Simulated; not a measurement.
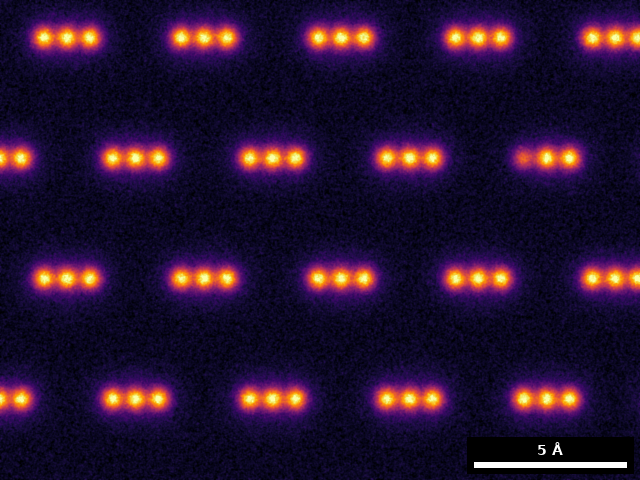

Dark-field STEM-like image of Rb (P6/mmm, No. 191) along [211]. The image is simulated as a sum over atoms of Z^1.8, blurred by a 0.50 Å probe (no channelling). The probe carries 25 % of its weight in a tail 2.5 times as wide. The display is stretched by a gamma of 0.65; percentages refer to the linear signal. Shot noise was added.

The sample is 2 repeats (29.1 Å) thick. One point defect was put into the perfect crystal, without relaxing the atoms around it. Brightness is counted from the darkest point of the image. Host structure: the end point of a relaxation with the program, DFT PBEsol, scalar-relativistic, plane waves, PAW; the starting structure was generated, so it need not be a known form of this composition.

Where is the defect (in Å from the left and the top edge), and what does its contrast suggest?

Answer. At about 17 Å from the left and 5 Å from the top. The column is dimmer, which points to a vacancy or a lighter atom. The column holds 2 atoms (Rb) through the sample, and one Rb atom is missing, so its peak drops to about 50 % of that of its equals.

Cost: the PBEsol cell relaxation behind this (3 atoms in its input) took 58 s of wall time on one thread (processor not recorded). The program was a development build.
